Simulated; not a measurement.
## Mo16H: molecular dynamics (part 2 of 2)

The same run, continued: Mo16H (defect cell, 17 atoms in the cell); DFT PBE, scalar-relativistic, plane waves, PAW, no spin polarisation; cutoff 420 eV, 2×2×2 k-mesh, Fermi–Dirac smearing of 0.15 eV. It belongs to a series of runs on one base structure; here: dynamics from the last frame of the run before.

Geometry of the input (Å; fractional positions):
```
6.3000  0.0000  0.0000
0.0000  6.3000  0.0000
0.0000  0.0000  6.3000
Mo -0.0104  -0.0236  0.0216
Mo 0.4952  -0.0191  -0.0183
Mo 0.0001  0.4969  -0.0002
Mo -0.0187  0.0028  0.4600
Mo 0.2569  0.2409  0.1977
Mo 0.4892  0.5171  0.0119
Mo 0.5124  -0.0080  0.5141
Mo 0.7657  0.2469  0.2576
Mo 0.0088  0.5029  0.5011
Mo 0.2531  0.7514  0.2710
Mo 0.2533  0.2666  0.7400
Mo 0.4889  0.5138  0.5118
Mo 0.7531  0.7577  0.2473
Mo 0.7405  0.2596  0.7358
Mo 0.2471  0.7390  0.7545
Mo 0.7565  0.7501  0.7885
H  0.0124  1.0459  0.7484
```

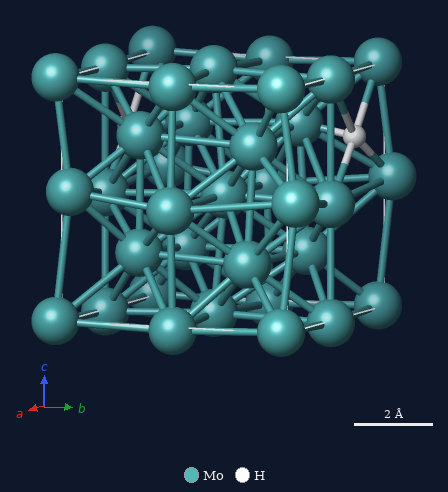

The geometry at step 116 of the log (ball-and-stick view of the cell of the calculation, seen slightly off an axis).

## The program's output, continued
```
md step    96: t =    72.00 fs  T =  1600.1 K  F+E_penalty+E_count = -79308.66389188 eV  E_kin = 3.516076 eV  (5 SCF iters)
md step    97: t =    72.75 fs  T =  1566.2 K  F+E_penalty+E_count = -79308.68992035 eV  E_kin = 3.441538 eV  (5 SCF iters)
md step    98: t =    73.50 fs  T =  1613.4 K  F+E_penalty+E_count = -79308.71118524 eV  E_kin = 3.545278 eV  (5 SCF iters)
md step    99: t =    74.25 fs  T =  1641.7 K  F+E_penalty+E_count = -79308.74768422 eV  E_kin = 3.607473 eV  (5 SCF iters)
md step   100: t =    75.00 fs  T =  1780.5 K  F+E_penalty+E_count = -79308.80968144 eV  E_kin = 3.912540 eV  (6 SCF iters)
md step   101: t =    75.75 fs  T =  1751.2 K  F+E_penalty+E_count = -79308.88306838 eV  E_kin = 3.848032 eV  (5 SCF iters)
md step   102: t =    76.50 fs  T =  1647.2 K  F+E_penalty+E_count = -79308.94959987 eV  E_kin = 3.619507 eV  (5 SCF iters)
md step   103: t =    77.25 fs  T =  1663.5 K  F+E_penalty+E_count = -79309.01492281 eV  E_kin = 3.655389 eV  (5 SCF iters)
md step   104: t =    78.00 fs  T =  1658.3 K  F+E_penalty+E_count = -79309.06347334 eV  E_kin = 3.643953 eV  (5 SCF iters)
md step   105: t =    78.75 fs  T =  1796.0 K  F+E_penalty+E_count = -79309.09209500 eV  E_kin = 3.946603 eV  (5 SCF iters)
md step   106: t =    79.50 fs  T =  1770.6 K  F+E_penalty+E_count = -79309.09863847 eV  E_kin = 3.890744 eV  (5 SCF iters)
md step   107: t =    80.25 fs  T =  1867.6 K  F+E_penalty+E_count = -79309.08264156 eV  E_kin = 4.103865 eV  (5 SCF iters)
md step   108: t =    81.00 fs  T =  1935.7 K  F+E_penalty+E_count = -79309.05639875 eV  E_kin = 4.253486 eV  (5 SCF iters)
md step   109: t =    81.75 fs  T =  2155.7 K  F+E_penalty+E_count = -79309.04867839 eV  E_kin = 4.736934 eV  (5 SCF iters)
md step   110: t =    82.50 fs  T =  2154.8 K  F+E_penalty+E_count = -79309.07046870 eV  E_kin = 4.735002 eV  (6 SCF iters)
md step   111: t =    83.25 fs  T =  2198.3 K  F+E_penalty+E_count = -79309.09805941 eV  E_kin = 4.830498 eV  (5 SCF iters)
md step   112: t =    84.00 fs  T =  2245.9 K  F+E_penalty+E_count = -79309.10363491 eV  E_kin = 4.935132 eV  (5 SCF iters)
md step   113: t =    84.75 fs  T =  2144.3 K  F+E_penalty+E_count = -79309.07915349 eV  E_kin = 4.711912 eV  (5 SCF iters)
md step   114: t =    85.50 fs  T =  2133.8 K  F+E_penalty+E_count = -79309.02537143 eV  E_kin = 4.688873 eV  (5 SCF iters)
md step   115: t =    86.25 fs  T =  2141.8 K  F+E_penalty+E_count = -79308.96993291 eV  E_kin = 4.706520 eV  (5 SCF iters)
md step   116: t =    87.00 fs  T =  2314.2 K  F+E_penalty+E_count = -79308.96263143 eV  E_kin = 5.085220 eV  (5 SCF iters)
md step   117: t =    87.75 fs  T =  2307.2 K  F+E_penalty+E_count = -79309.04304972 eV  E_kin = 5.069983 eV  (5 SCF iters)
md step   118: t =    88.50 fs  T =  2356.9 K  F+E_penalty+E_count = -79309.19419639 eV  E_kin = 5.179134 eV  (5 SCF iters)
md step   119: t =    89.25 fs  T =  2255.5 K  F+E_penalty+E_count = -79309.33089838 eV  E_kin = 4.956276 eV  (5 SCF iters)
md step   120: t =    90.00 fs  T =  2196.5 K  F+E_penalty+E_count = -79309.41393589 eV  E_kin = 4.826556 eV  (6 SCF iters)
md step   121: t =    90.75 fs  T =  2505.2 K  F+E_penalty+E_count = -79309.46857352 eV  E_kin = 5.504970 eV  (5 SCF iters)
md step   122: t =    91.50 fs  T =  2630.0 K  F+E_penalty+E_count = -79309.52007052 eV  E_kin = 5.779264 eV  (5 SCF iters)
md step   123: t =    92.25 fs  T =  2630.6 K  F+E_penalty+E_count = -79309.54596302 eV  E_kin = 5.780581 eV  (5 SCF iters)
md step   124: t =    93.00 fs  T =  2478.1 K  F+E_penalty+E_count = -79309.51167087 eV  E_kin = 5.445429 eV  (5 SCF iters)
md step   125: t =    93.75 fs  T =  2550.7 K  F+E_penalty+E_count = -79309.39094806 eV  E_kin = 5.604928 eV  (5 SCF iters)
md step   126: t =    94.50 fs  T =  2551.7 K  F+E_penalty+E_count = -79309.19219359 eV  E_kin = 5.607183 eV  (5 SCF iters)
md step   127: t =    95.25 fs  T =  2438.7 K  F+E_penalty+E_count = -79308.98383607 eV  E_kin = 5.358785 eV  (5 SCF iters)
SCF 300 converged in 5 iterations: F = -79308.733048 eV  dr2 = 1.08e-9
md step   299: t =   224.25 fs  T =  1316.9 K  F+E_penalty+E_count = -79308.73304762 eV  E_kin = 2.893826 eV  (5 SCF iters)
iter 1 solved again at ethr=1.01e-5 eV; its pass at ethr=3.10e-3 eV (dr2=2.27e-2 eV) is discarded
SCF iter   1: F=—  HF=-79308.690954 eV  |F-HF|=—  |Δ(HF+E_count)|=         —  Δρ=2.56e-3  dr2=2.31e-2  ethr=1.01e-5  ⟨swp⟩=1.2  Hψ=4304  notcnv=0
preconditioner: auto → Kerker (q_TF=auto, 2.681 Å⁻¹)  [metal: Δε(μ)=0.065 eV  Ē_g=4.487 eV  σ=0.150 eV  W_gap=0.11  n_scr=80 (ndim 8)  ℏωp=23.1 eV  f_vac=0.000  D(μ)=10.66/eV (n_scr^D=80)]
SCF iter   2: F=—  HF=-79308.688516 eV  |F-HF|=—  |Δ(HF+E_count)|=   2.44e-3  Δρ=1.48e-3  dr2=7.19e-3  ethr=1.01e-5  ⟨swp⟩=2.0  Hψ=1112  notcnv=0
SCF iter   3: F=—  HF=-79308.687190 eV  |F-HF|=—  |Δ(HF+E_count)|=   1.33e-3  Δρ=1.65e-4  dr2=5.91e-5  ethr=3.20e-6  ⟨swp⟩=2.0  Hψ=1492  notcnv=0
SCF iter   4: F=—  HF=-79308.687186 eV  |F-HF|=—  |Δ(HF+E_count)|=   4.02e-6  Δρ=2.61e-5  dr2=1.56e-6  ethr=2.63e-8  ⟨swp⟩=2.0  Hψ=1671  notcnv=0
SCF iter   5: F=—  HF=-79308.686938 eV  |F-HF|=—  |Δ(HF+E_count)|=   2.48e-4  Δρ=5.03e-6  dr2=7.18e-8  ethr=6.93e-10  ⟨swp⟩=2.0  Hψ=1563  notcnv=0
SCF iter   6: F=-79308.686938 eV  HF=-79308.686938 eV  |F-HF|=1.44e-9  |Δ(HF+E_count)|=   4.92e-9  Δρ=9.56e-7  dr2=2.82e-9  ethr=7.56e-12  ⟨swp⟩=4.0  Hψ=3357  notcnv=0
SCF 301 converged in 6 iterations: F = -79308.686938 eV  dr2 = 2.82e-9
md step   300: t =   225.00 fs  T =  1126.0 K  F+E_penalty+E_count = -79308.68693771 eV  E_kin = 2.474344 eV  (6 SCF iters)
```

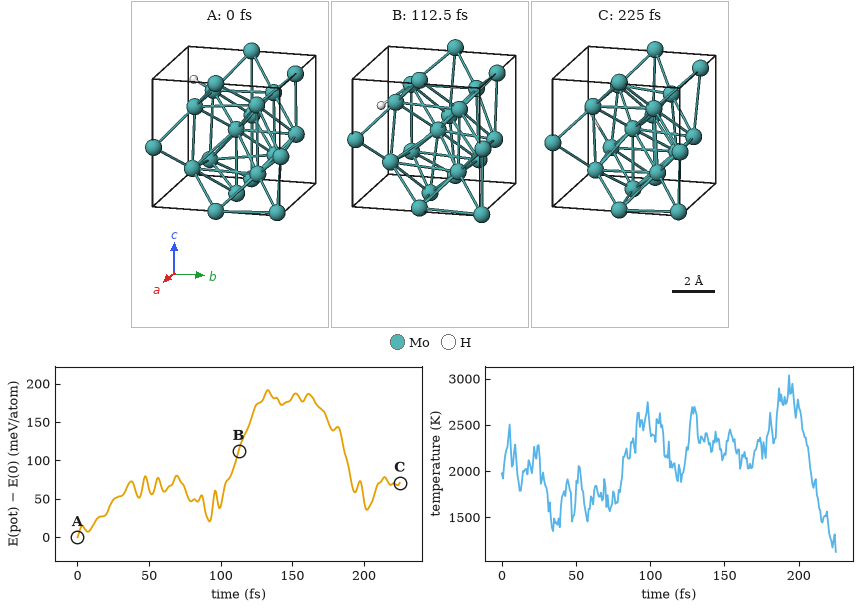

Frames of the molecular dynamics (ball-and-stick, simulation cell, seen slightly off an axis) above the curves, on which the letters mark them. The trajectory kept here has 301 frames over 225 fs. The temperature starts at 1976 K, ranges from 1126 to 3037 K and averages 2227 K over the second half. The potential energy ends 70.8 meV/atom above its first value. With the common drift removed, the root-mean-square displacement is 0.57 Å, and H17 has moved furthest (2.01 Å).

```
SCF converged after 6 iterations
Free energy (F): -79308.686938 eV
Harris-Foulkes:  -79308.686938 eV  (|F-HF|=1.44e-9)
Internal energy: -79307.881498 eV  (E = F + TS)
E sigma→0 (E₀):  -79308.284218 eV
Entropy (-TS):   -0.805440 eV (-47.379 meV/atom)
Fermi energy:    21.048932 eV
--- Per-component energies (eV) ---
  E_band       = -842.567704
  E_kinetic    = 7100.903628
  E_local      = -12905.869864  (includes V_loc(G=0)·N_el)
  E_nonlocal   = 2296.479708
  E_hartree    = 4332.535616
  E_xc         = -2953.631112
  E_vxc        = -3687.831346  (∫ρ·V_xc dr)
  E_paw        = -51226.049071  (= ΣΔE_a)
  E_vpaw       = -2311.320231  (= ΣTr[D̂ρ^β])
  E_aug_tail   = -0.000496  (compensation charges beyond the density's cutoff)
  E_ewald      = -25952.249907
  E_smearing   = -0.805440  (= −TS)
  E_closure    = -0.000000  (closes the sum)
  Σ components = -79308.686938   (vs F -79308.686938, Δ=0.00e0)
--- Forces (eV/Å), atoms counted from 1 ---
  atom   1  Mo    -1.17749162     0.82057740    -2.14531456
  atom   2  Mo     2.55119464    -0.58863621    -0.86854473
  atom   3  Mo    -0.17612983    -0.86363960     0.49868265
  atom   4  Mo     0.49291963    -0.10828881     2.06827273
  atom   5  Mo    -1.77200292    -0.07399574    -1.61947469
  atom   6  Mo     0.40703947     1.63715729    -2.16337379
  atom   7  Mo    -1.33888940     1.02904794     0.91491862
  atom   8  Mo     1.00346721    -1.60648961     1.09641340
  atom   9  Mo     1.35553617     0.35009780     1.22992648
  atom  10  Mo     1.10950111    -0.99458947    -1.99714667
  atom  11  Mo     2.03010285    -2.16747906     0.42202206
  atom  12  Mo     0.95819582     0.34083180     0.06925686
  atom  13  Mo    -0.39045712    -0.39766730    -0.70316060
  atom  14  Mo    -1.14481110    -0.90325095     1.61162406
  atom  15  Mo    -3.54694654     1.56375961     0.88999295
  atom  16  Mo     0.84415936     1.94209893     0.73746388
  atom  17  H     -1.20539317     0.02046469    -0.04155852
  max |Σ_I F_I| component: 5.46e-6 eV/Å
--- MD trajectory: 300 steps, t = 0.0 → 225.0 fs ---
  final state: T = 1126.0 K   F+E_penalty+E_count = -79308.68693771 eV   E_kin = 2.474344 eV
```

## Trajectory as extended XYZ (Å, eV, eV/Å), 6 of the 301 frames kept, from step=0 to step=300
```
17
Lattice="6.3000 0.0000 0.0000 0.0000 6.3000 0.0000 0.0000 0.0000 6.3000" Properties=species:S:1:pos:R:3:forces:R:3 step=0 time_fs=0.0 energy=-79309.89069 temperature=1976.5
Mo   -0.0652   -0.1486    0.1358    1.0398   1.5642  -1.9454
Mo    3.1197   -0.1205   -0.1153   -0.0720   2.1229   1.6672
Mo    0.0004    3.1307   -0.0010   -0.3141  -0.5733   0.2162
Mo   -0.1178    0.0180    2.8977    2.1802  -0.1514   3.5044
Mo    1.6183    1.5179    1.2456    0.4229   0.3805   3.2842
Mo    3.0818    3.2576    0.0747    1.2268  -1.8037  -0.3143
Mo    3.2283   -0.0503    3.2386   -1.3409   0.9708  -1.2255
Mo    4.8240    1.5553    1.6231   -2.2536   1.5656  -1.3244
Mo    0.0554    3.1685    3.1567   -1.0944  -0.0814  -0.1657
Mo    1.5944    4.7341    1.7076    0.2386  -0.3008  -1.1560
Mo    1.5960    1.6793    4.6623   -0.5537  -1.8279  -0.4065
Mo    3.0803    3.2371    3.2245    1.3839  -1.1938  -1.0678
Mo    4.7447    4.7733    1.5579   -1.1169  -1.9706   1.7489
Mo    4.6653    1.6355    4.6353    0.7704  -0.3097   1.3863
Mo    1.5565    4.6560    4.7534   -0.4121   1.5973  -0.2360
Mo    4.7657    4.7254    4.9673   -0.2988  -0.5996  -3.4868
H     0.0779    6.5889    4.7151    0.1940   0.6109  -0.4786
17
Lattice="6.3000 0.0000 0.0000 0.0000 6.3000 0.0000 0.0000 0.0000 6.3000" Properties=species:S:1:pos:R:3:forces:R:3 step=60 time_fs=45.0 energy=-79308.85536 temperature=1865.0
Mo   -0.0417   -0.1617    0.1108    0.4968   1.0520  -0.7206
Mo    3.2253   -0.0681   -0.1429   -1.3165  -0.5435   2.2636
Mo   -0.1988    2.9994   -0.1293    1.8374   1.2089   1.1798
Mo   -0.1042    0.1687    3.2439    0.4307  -1.1338  -1.5687
Mo    1.4792    1.6460    1.3899   -1.2138  -2.0060   1.9847
Mo    2.9559    3.0247    0.1324    1.2987   2.5976  -1.7880
Mo    3.0593    0.0474    3.2981    1.0132  -1.0589  -2.8347
Mo    4.4200    1.6842    1.4861    3.1160  -2.6909   1.3968
Mo   -0.0793    3.2560    3.0770    1.0596  -1.8223   0.0284
Mo    1.5997    4.7125    1.7896    0.0012   0.8429  -2.2650
Mo    1.6516    1.6599    4.5302   -2.4969  -1.2712   2.2952
Mo    3.1509    3.0995    3.2494   -0.0459   1.4107  -2.0409
Mo    4.8539    4.6142    1.5089   -2.3771   1.6898   0.1851
Mo    4.6369    1.6255    4.7260    0.8719  -1.5254  -0.4446
Mo    1.6648    4.5251    4.7375   -0.3522   0.0864   0.7355
Mo    4.8283    4.6468    4.5879   -1.5162   1.2036   1.6487
H     1.0279    6.0607    4.8784   -0.8068   1.9602  -0.0551
17
Lattice="6.3000 0.0000 0.0000 0.0000 6.3000 0.0000 0.0000 0.0000 6.3000" Properties=species:S:1:pos:R:3:forces:R:3 step=120 time_fs=90.0 energy=-79309.41394 temperature=2196.5
Mo    0.0459   -0.1421    0.0162   -1.5970   0.1379  -0.0565
Mo    3.2689   -0.0953   -0.0782   -0.6638  -0.8825   0.1096
Mo   -0.2274    3.0133   -0.0913    2.1379   0.6722   0.8423
Mo   -0.1279    0.1620    3.3218    1.0836  -3.9106  -2.2991
Mo    1.4330    1.3896    1.4652    1.0329   2.1417   1.0846
Mo    3.0243    2.8231   -0.0090    0.7117   2.5260   0.2244
Mo    3.0940   -0.1864    2.9578    0.4163   1.9957   2.0669
Mo    4.6417    1.4242    1.6911    0.0537   0.4009  -2.2266
Mo   -0.1001    2.9613    2.9910    1.2654   2.4520   0.9756
Mo    1.6435    4.8409    1.5300   -1.5349  -3.4520   0.0287
Mo    1.5762    1.5309    4.7253   -0.1491   2.2229  -0.0368
Mo    3.1057    3.1885    3.0869   -0.8386  -1.9297   0.2305
Mo    4.7437    4.5324    1.5194   -0.0531   1.0743  -0.5832
Mo    4.7366    1.5319    4.7158   -1.8074  -0.2740   0.3529
Mo    1.5847    4.6240    4.8401   -0.5007  -2.1410  -0.7592
Mo    4.7005    4.6762    4.5831    0.1903  -0.4414   1.3216
H     1.6547    6.2305    4.3307    0.2528  -0.5923  -1.2757
17
Lattice="6.3000 0.0000 0.0000 0.0000 6.3000 0.0000 0.0000 0.0000 6.3000" Properties=species:S:1:pos:R:3:forces:R:3 step=180 time_fs=135.0 energy=-79306.73195 temperature=2359.9
Mo   -0.0663    0.0229   -0.1765   -1.1008  -0.9176   1.0474
Mo    3.1033   -0.1843   -0.1525    0.5903  -0.0911   0.7335
Mo   -0.1371    3.2304    0.0719   -1.4018  -2.5730  -2.1906
Mo   -0.1825   -0.3117    3.0910    2.2809   0.6923   0.4125
Mo    1.3843    1.4090    1.6218    1.5287  -0.2344   0.0616
Mo    2.8973    2.8020   -0.0123    3.1265   2.5673   0.9315
Mo    3.3480   -0.1883    2.9023   -4.3243   0.1756   2.3592
Mo    4.8297    1.2901    1.8782   -1.3222   3.3344  -4.2704
Mo    0.0055    3.0334    3.0430   -1.2551   0.0526   1.2798
Mo    1.5127    4.6257    1.1533   -0.7292   0.3445   4.1866
Mo    1.7048    1.3364    4.9298   -3.9162   0.4298  -4.2696
Mo    2.8945    3.0893    3.0989    1.6228  -0.7875  -0.0229
Mo    4.4593    4.6536    1.4420    2.3030  -2.6057  -0.7728
Mo    4.5231    1.4965    4.7396    2.0518   0.5480   0.1591
Mo    1.3741    4.5219    4.7038    0.9773   0.3241  -1.4826
Mo    4.5579    4.6335    4.5663    0.4113  -1.6571   1.4531
H     1.6254    6.2281    3.1880   -0.8428   0.3978   0.3847
17
Lattice="6.3000 0.0000 0.0000 0.0000 6.3000 0.0000 0.0000 0.0000 6.3000" Properties=species:S:1:pos:R:3:forces:R:3 step=240 time_fs=180.0 energy=-79307.49187 temperature=2447.4
Mo   -0.0953    0.0130   -0.0994   -1.9179  -1.9981   0.4670
Mo    2.7794   -0.1719   -0.1261    2.6858   0.2733  -0.0701
Mo   -0.1379    3.1578   -0.1914   -0.1392  -1.8995   1.5646
Mo   -0.2353   -0.4562    2.9845   -0.1494   2.5271  -0.1717
Mo    1.3530    1.3202    1.6281    0.8880  -0.0306  -1.1565
Mo    2.9935    2.9593   -0.0417    0.4985  -1.4283  -1.2865
Mo    3.1662   -0.1124    3.1358   -1.1070  -0.8782  -0.6560
Mo    4.6488    1.3542    1.5833   -0.7499   0.9021  -1.1825
Mo    0.0823    3.2312    2.9838   -4.5537  -4.2488  -0.8853
Mo    1.6082    4.3824    1.3867   -2.2224   2.8059  -0.2211
Mo    1.2937    1.4525    4.8740    1.8364   0.3516  -1.3036
Mo    2.8507    2.9039    3.0459    3.7652  -0.1429   0.0531
Mo    4.4123    4.5244    1.1720    1.9859   0.5556   2.7786
Mo    4.6204    1.4535    4.5493   -0.5663  -0.2481   0.8807
Mo    1.4503    4.4538    4.3905    1.5035   2.4495   3.8134
Mo    4.7012    4.4454    4.6621   -2.2312   1.6571  -1.2211
H     1.1487    6.8913    3.4250    0.4736  -0.6478  -1.4029
17
Lattice="6.3000 0.0000 0.0000 0.0000 6.3000 0.0000 0.0000 0.0000 6.3000" Properties=species:S:1:pos:R:3:forces:R:3 step=300 time_fs=225.0 energy=-79308.68694 temperature=1126.0
Mo   -0.0998   -0.2580   -0.0578   -1.1775   0.8206  -2.1453
Mo    2.7524   -0.1376   -0.1443    2.5512  -0.5886  -0.8685
Mo   -0.2144    3.0816   -0.2100   -0.1761  -0.8636   0.4987
Mo   -0.1883   -0.2009    2.8766    0.4929  -0.1083   2.0683
Mo    1.4820    1.3832    1.5689   -1.7720  -0.0740  -1.6195
Mo    2.9140    2.8664    0.0105    0.4070   1.6372  -2.1634
Mo    3.2522   -0.3345    2.8898   -1.3389   1.0290   0.9149
Mo    4.5000    1.4640    1.2357    1.0035  -1.6065   1.0964
Mo   -0.3231    2.9421    2.8229    1.3555   0.3501   1.2299
Mo    1.3125    4.5756    1.5685    1.1095  -0.9946  -1.9971
Mo    1.1581    1.6482    4.5942    2.0301  -2.1675   0.4220
Mo    2.9399    2.8629    2.9789    0.9582   0.3408   0.0693
Mo    4.5671    4.5531    1.3461   -0.3905  -0.3977  -0.7032
Mo    4.6289    1.3688    4.4034   -1.1448  -0.9033   1.6116
Mo    1.7432    4.4299    4.4993   -3.5469   1.5638   0.8900
Mo    4.5513    4.3624    4.4949    0.8442   1.9421   0.7375
H     1.7083    6.6362    3.4154   -1.2054   0.0205  -0.0416
```

## Results in brief

- outcome: finished
- mean temperature over the second half: 2227 K
- trajectory: 300 steps, 225 fs
- ensemble: nvt_langevin
- temperature in the input: 2100.0 K
- time step: 0.75 fs
- electrons treated: 225
- potential energy (free energy of the electrons) (last step): −79308.6869 eV
- Fermi energy (last step): 21.049 eV
- largest force (length of the vector) (last step): 3.977 eV/Å
- hardware: 2 threads of AMD EPYC (Zen 3), 24 GiB of memory available, shared host
- wall time: 23 min (CPU time 44 min)
- peak memory: 1 GiB

## Remarks

The input asks for low accuracy. The k-point mesh may be coarse for a cell of this size, so the results may not be converged. So short a trajectory is not equilibrated. The logged temperature at the start can lie below the typed one, since it is counted over all degrees of freedom.
